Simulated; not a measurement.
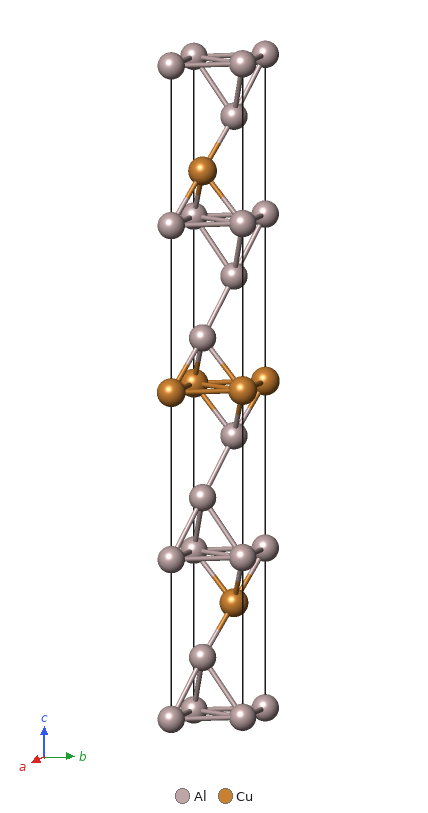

Ball-and-stick representation of a periodic structure, projected slightly off an axis. The conventional unit cell is drawn as a box. Cell: a = 2.86 Å, b = 2.86 Å, c = 25.82 Å, α = 90.00°, β = 90.00°, γ = 120.00°.

The initial geometry was a structure type filled with these elements by a generator (whether the compound takes this form wasn't checked). Earlier steps of the study may have refined or changed the cell and positions. It went into a calculation with the program.

### State composition, symmetry and coordination.

The stoichiometry is Al₃Cu. The structure has R-3m (No. 166) symmetry and a rhombohedral (trigonal R) lattice. The cell comprises 3 formula units: 9 Al, 3 Cu. The neighbours of Cu are six Al and six Cu in a distorted cuboctahedral arrangement (about 2.6 Å to Al, 2.9 Å to Cu). Al takes two kinds of site: 6c with nine Al and three Cu in a distorted cuboctahedral arrangement (about 2.8 Å to Al, 2.6 Å to Cu); 3a with twelve Al in a cuboctahedral arrangement at about 2.8 Å. The bonds build a three-dimensional framework.

Computational set-up: DFT PBE, scalar-relativistic, plane waves, PAW, a basis cut at 420 eV, k-points about 0.14 Å⁻¹ apart, Gaussian smearing of 0.1 eV, no spin polarisation.

### What is the electronic character?

No gap: in this calculation bands cross the Fermi level.

### What are the atomic charges by Bader's partition?

Al -0.07 to +0.48 e; Cu -0.89 e.

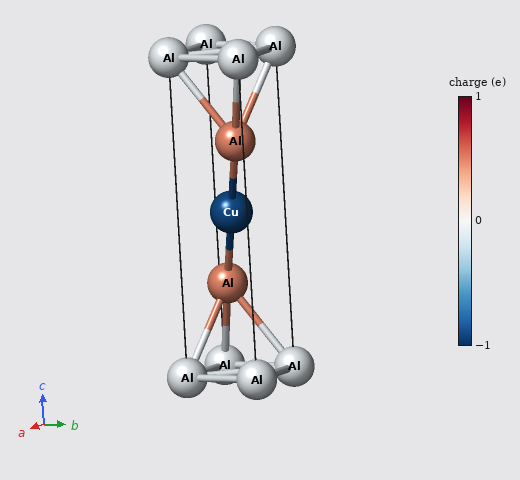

The atoms coloured by those charges. The run's cell of 4 atoms is drawn in a reduced setting, so axes and origin can differ from the first picture.

### Are forces and stress small enough to call this relaxed?

Yes. All forces vanish to within 0.01 eV/Å. The pressure is 0.0 GPa, close to zero.

Run time: the PBE single point behind this (4 atoms in its input) took 5.4 min of wall time on one thread of Intel Xeon at 2.5 GHz (Skylake/Cascade Lake), with a peak memory of 1.2 GiB. The command was `dft run input.yaml --threads 1 --pin off --max-ram 2560MiB --backend cpu --events-out ev --progress --plain --runs-dir out`. The host was shared, and the program was a development build.
